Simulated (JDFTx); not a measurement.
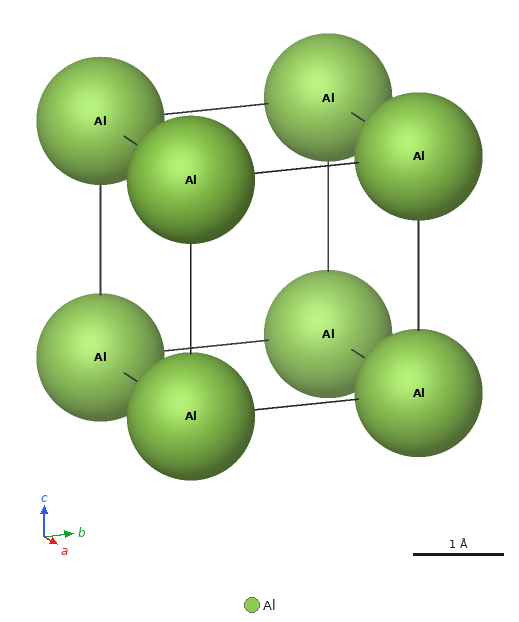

The input geometry (spheres-only view of the cell of the calculation, seen slightly off an axis).

Geometry relaxation, with input and output: Al (part 1 of 2)

- system: Al (1 atom in the cell)
- method: Kohn-Sham DFT of a periodic cell, LDA, SG15-PBE-1.2, no spin polarisation (JDFTx 1.7.0 (patched build))

The structure was built on a prototype by a generator; it need not be a known phase.

**What the program printed**
```
*************** JDFTx 1.7.0 (patched build) ***************

Input parsed successfully to the following command list (including defaults):
[... the input with its defaults ...]

---------- Setting up symmetries ----------

Found 48 point-group symmetries of the bravais lattice
Found 48 space-group symmetries with basis
Applied RMS atom displacement 0 bohrs to make symmetries exact.

---------- Initializing the Grid ----------
R =
[      5.14338            0            0  ]
[            0      5.14338            0  ]
[            0            0      5.14338  ]
unit cell volume = 136.065
G =
[    1.22161          0          0  ]
[          0    1.22161          0  ]
[          0          0    1.22161  ]
Minimum fftbox size, Smin = [  32  32  32  ]
Chosen fftbox size, S = [  32  32  32  ]

---------- Exchange Correlation functional ----------
Initalized Slater LDA exchange.
Initalized Perdew-Wang LDA correlation.

---------- Setting up pseudopotentials ----------
Width of ionic core gaussian charges (only for fluid interactions / plotting) set to 0

Reading pseudopotential file 'pseudo/Al.upf':
  'Al' pseudopotential, 'PBE' functional
  WARNING: this pseudopotential is for another kind of functional than that of the calculation, 'lda-PW'.
  Generated using ONCVPSP code by D. R. Hamann
  11 valence electrons, 0 orbitals, 4 projectors, 602 radial grid points, with lMax = 1
  Core radius for overlap checks: 2.11 bohrs.

Initialized 1 species with 1 total atoms.

Folded 1 k-points by 5x5x5 to 125 k-points.

---------- Setting up k-points, bands, fillings ----------
Reduced to 10 k-points under symmetry.
Computing the number of bands and number of electrons
Calculating initial fillings.
nElectrons:  11.000000   nBands: 11   nStates: 10

----- Setting up reduced wavefunction bases (one per k-point) -----
average nbasis = 1643.624 , ideal nbasis = 1644.107

---------- Setting up ewald sum ----------
Optimum gaussian width for ewald sums = 2.051912 bohr.
Real space sum over 1331 unit cells with max indices [  5  5  5  ]
Reciprocal space sum over 1331 terms with max indices [  5  5  5  ]

---------- Allocating electronic variables ----------
Initializing wave functions:  (No orbitals for LCAO)  bandwidth-limited random numbers

--------- Lattice Minimization ---------

Setting the auxilliary hamiltonian equal to the subspace hamiltonian.

-------- Electronic minimization -----------
Will mix electronic density at each iteration.
	FillingsUpdate:  mu: +0.885720547  nElectrons: 11.000000
	FillingsUpdate:  mu: -0.151278082  nElectrons: 11.000000
SCF: Cycle:  0   F: -64.576250838096229   dF: -3.362e+01   |Residual|: 2.827e+00   |deigs|: 3.152e+00
	FillingsUpdate:  mu: -0.179377723  nElectrons: 11.000000
SCF: Cycle:  1   F: -66.853390390691374   dF: -2.277e+00   |Residual|: 2.572e+00   |deigs|: 4.418e-01
	FillingsUpdate:  mu: +0.219804946  nElectrons: 11.000000
SCF: Cycle:  2   F: -68.906976820642754   dF: -2.054e+00   |Residual|: 4.619e-01   |deigs|: 1.392e+00
	FillingsUpdate:  mu: +0.296814850  nElectrons: 11.000000
SCF: Cycle:  3   F: -68.982993176330467   dF: -7.602e-02   |Residual|: 4.911e-01   |deigs|: 4.671e-01
	FillingsUpdate:  mu: +0.294423083  nElectrons: 11.000000
SCF: Cycle:  4   F: -69.004849268848673   dF: -2.186e-02   |Residual|: 2.547e-01   |deigs|: 5.252e-02
	FillingsUpdate:  mu: +0.279714260  nElectrons: 11.000000
SCF: Cycle:  5   F: -69.019447677013048   dF: -1.460e-02   |Residual|: 1.154e-01   |deigs|: 1.369e-01
	FillingsUpdate:  mu: +0.279670197  nElectrons: 11.000000
SCF: Cycle:  6   F: -69.018999588739433   dF: +4.481e-04   |Residual|: 1.225e-01   |deigs|: 5.919e-04
	FillingsUpdate:  mu: +0.283646031  nElectrons: 11.000000
SCF: Cycle:  7   F: -69.020951752164606   dF: -1.952e-03   |Residual|: 2.356e-02   |deigs|: 3.655e-02
	FillingsUpdate:  mu: +0.283902650  nElectrons: 11.000000
SCF: Cycle:  8   F: -69.020934348938511   dF: +1.740e-05   |Residual|: 2.029e-02   |deigs|: 3.387e-03
	FillingsUpdate:  mu: +0.283247020  nElectrons: 11.000000
SCF: Cycle:  9   F: -69.020947839597511   dF: -1.349e-05   |Residual|: 1.121e-02   |deigs|: 6.400e-03
	FillingsUpdate:  mu: +0.283266922  nElectrons: 11.000000
SCF: Cycle: 10   F: -69.020948176182856   dF: -3.366e-07   |Residual|: 1.057e-02   |deigs|: 1.959e-04
	FillingsUpdate:  mu: +0.283250569  nElectrons: 11.000000
SCF: Cycle: 11   F: -69.020948430165134   dF: -2.540e-07   |Residual|: 1.002e-02   |deigs|: 5.024e-05
	FillingsUpdate:  mu: +0.283252089  nElectrons: 11.000000
SCF: Cycle: 12   F: -69.020948750751288   dF: -3.206e-07   |Residual|: 9.811e-03   |deigs|: 3.462e-05
	FillingsUpdate:  mu: +0.283254615  nElectrons: 11.000000
SCF: Cycle: 13   F: -69.020949207720491   dF: -4.570e-07   |Residual|: 9.530e-03   |deigs|: 4.759e-05
	FillingsUpdate:  mu: +0.283297775  nElectrons: 11.000000
SCF: Cycle: 14   F: -69.020954919458120   dF: -5.712e-06   |Residual|: 4.679e-03   |deigs|: 8.375e-04
	FillingsUpdate:  mu: +0.283256779  nElectrons: 11.000000
SCF: Cycle: 15   F: -69.020949913175087   dF: +5.006e-06   |Residual|: 9.150e-03   |deigs|: 7.986e-04
	FillingsUpdate:  mu: +0.283339099  nElectrons: 11.000000
SCF: Cycle: 16   F: -69.020956925576030   dF: -7.012e-06   |Residual|: 4.840e-04   |deigs|: 1.646e-03
	FillingsUpdate:  mu: +0.283343567  nElectrons: 11.000000
SCF: Cycle: 17   F: -69.020956989235387   dF: -6.366e-08   |Residual|: 1.764e-04   |deigs|: 1.670e-05
	FillingsUpdate:  mu: +0.283342269  nElectrons: 11.000000
SCF: Cycle: 18   F: -69.020956997553512   dF: -8.318e-09   |Residual|: 9.667e-05   |deigs|: 1.064e-05
	FillingsUpdate:  mu: +0.283345155  nElectrons: 11.000000
SCF: Cycle: 19   F: -69.020956982054571   dF: +1.550e-08   |Residual|: 7.861e-04   |deigs|: 4.698e-05
	FillingsUpdate:  mu: +0.283345508  nElectrons: 11.000000
SCF: Cycle: 20   F: -69.020956988727590   dF: -6.673e-09   |Residual|: 6.075e-04   |deigs|: 1.435e-05
	FillingsUpdate:  mu: +0.283344768  nElectrons: 11.000000
SCF: Cycle: 21   F: -69.020956997870485   dF: -9.143e-09   |Residual|: 1.843e-04   |deigs|: 2.419e-05
	FillingsUpdate:  mu: +0.283344407  nElectrons: 11.000000
SCF: Cycle: 22   F: -69.020956998356709   dF: -4.862e-10   |Residual|: 6.981e-05   |deigs|: 1.138e-05
	FillingsUpdate:  mu: +0.283344468  nElectrons: 11.000000
SCF: Cycle: 23   F: -69.020956998455333   dF: -9.862e-11   |Residual|: 6.501e-05   |deigs|: 9.470e-06
SCF: Converged (|Delta E|<1.000000e-09 for 2 iters).

Setting wave functions to eigenvectors of Hamiltonian
# Lattice vectors:
R =
[      5.14338            0            0  ]
[            0      5.14338            0  ]
[            0            0      5.14338  ]
unit cell volume = 136.065

# Strain tensor in Cartesian coordinates:
[            0            0            0  ]
[            0            0            0  ]
[            0            0            0  ]

# Stress tensor in Cartesian coordinates [Eh/a0^3]:
[  0.000117166            0            0  ]
[            0  0.000117166            0  ]
[            0            0  0.000117166  ]

# Ionic positions in lattice coordinates:
ion Al   0.000000000000000   0.000000000000000   0.000000000000000 1

# Forces in Cartesian coordinates:
force Al  -0.000000000000000   0.000000000000000  -0.000000000000000 1

# Energy components:
   Eewald =      -33.3742529043545773
       EH =       19.1436248453104092
     Eloc =      -61.4713122416598097
      Enl =      -15.0614552827068877
      Exc =       -7.6056804737450436
       KE =       29.3483326444656214
-------------------------------------
     Etot =      -69.0207434126902797
       TS =        0.0002135857650464
-------------------------------------
        F =      -69.0209569984553326

LatticeMinimize: Iter:   0  F: -69.020956998455333  |grad|_K:  5.369e-03

-------- Electronic minimization -----------
Will mix electronic density at each iteration.
	FillingsUpdate:  mu: +0.283344468  nElectrons: 11.000000
	FillingsUpdate:  mu: +0.284202586  nElectrons: 11.000000
SCF: Cycle:  0   F: -69.020981418905421   dF: -3.271e-05   |Residual|: 5.327e-03   |deigs|: 2.909e-06
	FillingsUpdate:  mu: +0.284120642  nElectrons: 11.000000
SCF: Cycle:  1   F: -69.020984443317545   dF: -3.024e-06   |Residual|: 2.234e-03   |deigs|: 9.626e-04
	FillingsUpdate:  mu: +0.284056813  nElectrons: 11.000000
SCF: Cycle:  2   F: -69.020985379786211   dF: -9.365e-07   |Residual|: 2.549e-04   |deigs|: 7.203e-04
	FillingsUpdate:  mu: +0.284057962  nElectrons: 11.000000
SCF: Cycle:  3   F: -69.020985398809188   dF: -1.902e-08   |Residual|: 1.030e-04   |deigs|: 3.423e-05
	FillingsUpdate:  mu: +0.284051549  nElectrons: 11.000000
SCF: Cycle:  4   F: -69.020985400257587   dF: -1.448e-09   |Residual|: 7.845e-05   |deigs|: 4.264e-05
	FillingsUpdate:  mu: +0.284052881  nElectrons: 11.000000
SCF: Cycle:  5   F: -69.020985401016873   dF: -7.593e-10   |Residual|: 1.681e-05   |deigs|: 1.840e-05
	FillingsUpdate:  mu: +0.284053065  nElectrons: 11.000000
SCF: Cycle:  6   F: -69.020985401095587   dF: -7.871e-11   |Residual|: 2.385e-06   |deigs|: 4.255e-06
SCF: Converged (|Delta E|<1.000000e-09 for 2 iters).

Setting wave functions to eigenvectors of Hamiltonian
LatticeMinimize: 	Wolfe criterion not satisfied: alpha: 1  (E-E0)/|gdotd0|: -0.985453  gdotd/gdotd0: 0.970628 (taking cubic step)

-------- Electronic minimization -----------
Will mix electronic density at each iteration.
	FillingsUpdate:  mu: +0.284053065  nElectrons: 11.000000
	FillingsUpdate:  mu: +0.285772221  nElectrons: 11.000000
SCF: Cycle:  0   F: -69.021023918085689   dF: -1.306e-04   |Residual|: 1.065e-02   |deigs|: 1.159e-05
	FillingsUpdate:  mu: +0.285608518  nElectrons: 11.000000
SCF: Cycle:  1   F: -69.021035996526805   dF: -1.208e-05   |Residual|: 4.459e-03   |deigs|: 1.922e-03
	FillingsUpdate:  mu: +0.285481138  nElectrons: 11.000000
SCF: Cycle:  2   F: -69.021039726681877   dF: -3.730e-06   |Residual|: 5.062e-04   |deigs|: 1.436e-03
	FillingsUpdate:  mu: +0.285483325  nElectrons: 11.000000
SCF: Cycle:  3   F: -69.021039801732556   dF: -7.505e-08   |Residual|: 2.072e-04   |deigs|: 6.680e-05
	FillingsUpdate:  mu: +0.285470509  nElectrons: 11.000000
SCF: Cycle:  4   F: -69.021039807441795   dF: -5.709e-09   |Residual|: 1.597e-04   |deigs|: 8.556e-05
	FillingsUpdate:  mu: +0.285473173  nElectrons: 11.000000
SCF: Cycle:  5   F: -69.021039810543215   dF: -3.101e-09   |Residual|: 3.357e-05   |deigs|: 3.721e-05
	FillingsUpdate:  mu: +0.285473544  nElectrons: 11.000000
SCF: Cycle:  6   F: -69.021039810859776   dF: -3.166e-10   |Residual|: 5.212e-06   |deigs|: 8.583e-06
	FillingsUpdate:  mu: +0.285473350  nElectrons: 11.000000
SCF: Cycle:  7   F: -69.021039810889036   dF: -2.926e-11   |Residual|: 2.659e-06   |deigs|: 1.647e-06
SCF: Converged (|Delta E|<1.000000e-09 for 2 iters).

Setting wave functions to eigenvectors of Hamiltonian
LatticeMinimize: 	Wolfe criterion not satisfied: alpha: 3  (E-E0)/|gdotd0|: -2.87325  gdotd/gdotd0: 0.915294 (taking cubic step)

-------- Electronic minimization -----------
Will mix electronic density at each iteration.
	FillingsUpdate:  mu: +0.285473350  nElectrons: 11.000000
	FillingsUpdate:  mu: +0.288928598  nElectrons: 11.000000
SCF: Cycle:  0   F: -69.021075154660949   dF: -5.234e-04   |Residual|: 2.134e-02   |deigs|: 4.639e-05
	FillingsUpdate:  mu: +0.288600965  nElectrons: 11.000000
SCF: Cycle:  1   F: -69.021123793201838   dF: -4.864e-05   |Residual|: 8.914e-03   |deigs|: 3.845e-03
	FillingsUpdate:  mu: +0.288346561  nElectrons: 11.000000
SCF: Cycle:  2   F: -69.021138675033967   dF: -1.488e-05   |Residual|: 9.946e-04   |deigs|: 2.863e-03
	FillingsUpdate:  mu: +0.288350278  nElectrons: 11.000000
SCF: Cycle:  3   F: -69.021138910937097   dF: -2.359e-07   |Residual|: 4.281e-04   |deigs|: 1.225e-04
	FillingsUpdate:  mu: +0.288327323  nElectrons: 11.000000
SCF: Cycle:  4   F: -69.021138933067732   dF: -2.213e-08   |Residual|: 2.083e-04   |deigs|: 1.344e-04
	FillingsUpdate:  mu: +0.288330672  nElectrons: 11.000000
SCF: Cycle:  5   F: -69.021138939505605   dF: -6.438e-09   |Residual|: 4.328e-05   |deigs|: 4.791e-05
	FillingsUpdate:  mu: +0.288330988  nElectrons: 11.000000
SCF: Cycle:  6   F: -69.021138940157186   dF: -6.516e-10   |Residual|: 2.781e-06   |deigs|: 9.894e-06
	FillingsUpdate:  mu: +0.288330794  nElectrons: 11.000000
SCF: Cycle:  7   F: -69.021138940246288   dF: -8.910e-11   |Residual|: 1.984e-06   |deigs|: 8.456e-07
SCF: Converged (|Delta E|<1.000000e-09 for 2 iters).

Setting wave functions to eigenvectors of Hamiltonian
# Lattice vectors:
R =
[      5.12171            0            0  ]
[            0      5.12171            0  ]
[            0            0      5.12171  ]
unit cell volume = 134.352

# Strain tensor in Cartesian coordinates:
[  -0.00421334            0            0  ]
[            0  -0.00421334            0  ]
[            0            0  -0.00421334  ]

# Stress tensor in Cartesian coordinates [Eh/a0^3]:
[  9.51134e-05            0            0  ]
[            0  9.51134e-05            0  ]
[            0            0  9.51134e-05  ]
```

Time and hardware: the LDA cell relaxation behind this took 15 s of wall time on one thread of Arm Neoverse V2. Launch command: `jdftx -c 1 -i Al.in -o Al.out`. The host was shared, so the time is rough.
